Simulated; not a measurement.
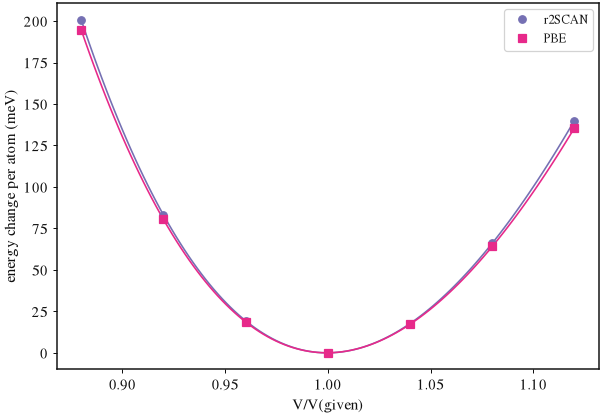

Plotted: energy change per atom against V/V(given), with one curve for each functional, for Ta (space group Fm-3m).

Computed with an electronic-structure code: plane-wave DFT, scalar-relativistic PAW made under PBE with cores redone for the functional, no dispersion; the given relaxed cell is scaled uniformly, energy at zero smearing counts from the unscaled cell, pressure at the given Fermi-Dirac smearing is positive in compression. All runs: no spin polarisation.

```csv
setting,value
smearing width,0.1 eV
k mesh,14×14×14
```

Settings that differ: r2SCAN: wave cutoff 500 eV; PBE: wave cutoff 420 eV; V(given) differs: r2SCAN 18.62 Å³/atom, PBE 18.83 Å³/atom.

Question: Order the curves by fitted bulk modulus, smallest first.

Answer: PBE 190, r2SCAN 198 GPa.

Cost: 14 timed runs behind this took 1.7 to 6.5 s of wall time each (median 3.9 s), on one thread of Intel Xeon Platinum 8259CL (Skylake/Cascade Lake). The hosts were shared with other jobs. The program was a development build.
